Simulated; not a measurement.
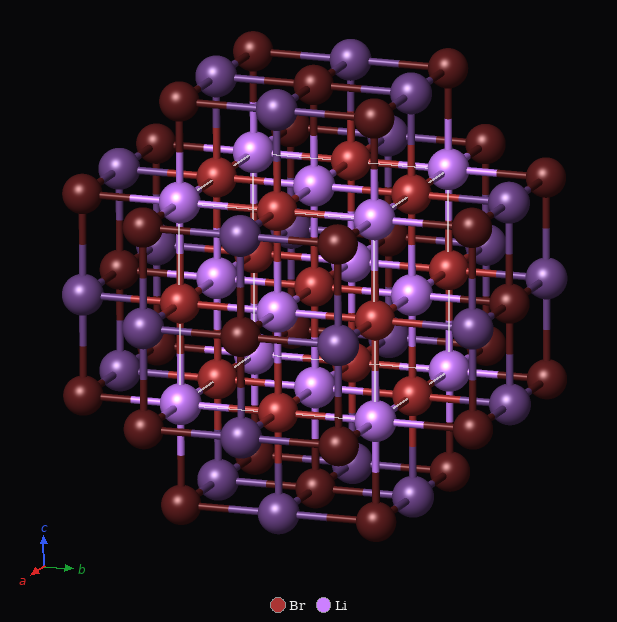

View slightly off an axis, drawn as a ball-and-stick model. Atoms at the boundary of the drawn cell (a repeat of the simulation cell) (the box) are drawn once for each face, edge or corner they touch. The first bonded neighbours in the surrounding cells are also shown, in fainter colours.

LiBr, a = 5.52 Å, b = 5.52 Å, c = 5.52 Å, α = 89.24°, β = 89.24°, γ = 89.24°.

Theory: G0W0 on PBE, plane waves, PAW. Numerical settings: plane waves up to 420 eV, k-points about 0.50 Å⁻¹ apart, no spin polarisation.

Is it conducting or gapped at this level?

An insulator with a GW gap of 7.08 eV on the k-mesh; by the Kohn–Sham levels that the GW step starts from, with a gap of 4.86 eV, direct.

Its origin is a structure type filled with these elements by a generator (whether the compound takes this form wasn't checked). Earlier steps of the study may have refined or changed the cell and positions. It was run through an electronic-structure code as a DFT input.

Timing: the run behind this (2 atoms in its input) took 42 s on 2 threads (processor not recorded). The program was a development build.
